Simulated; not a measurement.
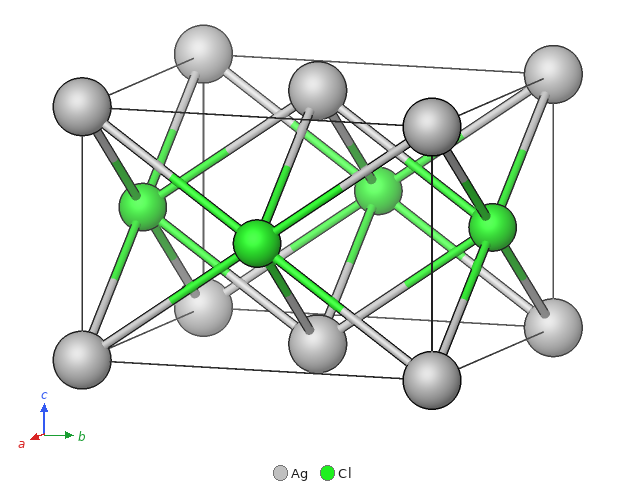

Ball-and-stick representation of a periodic structure, projected slightly off an axis. One conventional unit cell is framed, with atoms on its boundary repeated.

AgCl, space group Cmmm (No. 65), a = 4.673 Å, b = 4.931 Å, c = 3.396 Å, α = 90.00°, β = 90.00°, γ = 90.00°. Source of the structure: a structure type filled with these elements by a generator (whether the compound takes this form wasn't checked). The cell was then strained or its atoms displaced on purpose. It went into a calculation with the program.

This one geometry was computed with an electronic-structure code (DFT, plane waves, PAW) at three levels of theory: PBE, HSE06 and r2SCAN. It was relaxed with r2SCAN and then strained.

Which level gives the highest pressure at this volume, and what does that say about its equilibrium volume?

Answer. Highest: PBE (1.7 GPa) and HSE06 (1.4 GPa), which points to the largest equilibrium volume. Lowest, with the smallest volume: r2SCAN (0.1 GPa). Levels within 0.5 GPa of each other can't be told apart.

How does the band gap change with the level of theory?

Answer. PBE: a gap of 0.43 eV, indirect; r2SCAN: a gap of 1.06 eV, indirect; HSE06: a gap of 1.84 eV, indirect.

Collect the results in a table.

Answer.
| level | cutoff (eV) | k-mesh of the run's cell | gap (eV) | pressure (GPa) |
| --- | --- | --- | --- | --- |
| PBE | 420 | 8×8×8 | 0.43 | 1.7 |
| HSE06 | 420 | 6×6×6 | 1.84 | 1.4 |
| r2SCAN | 500 | 8×8×8 | 1.06 | 0.1 |

Gaps are taken on the k-mesh, the band path or extra points of each run.

Wall time of the runs with 2 atoms in the input: PBE single point, 1.1 s; r2SCAN single point, 3.3 s; HSE06 single point, 29 s. They ran on 4 threads of Arm Neoverse V1. Launch command: `dft run input.yaml --threads 4 --pin off --max-ram 3686MiB --backend cpu --events-out ev --progress --plain --runs-dir out`. The times give a sense of scale, and aren't a controlled comparison. The hosts were shared, so the times are rough. The program was a development build.
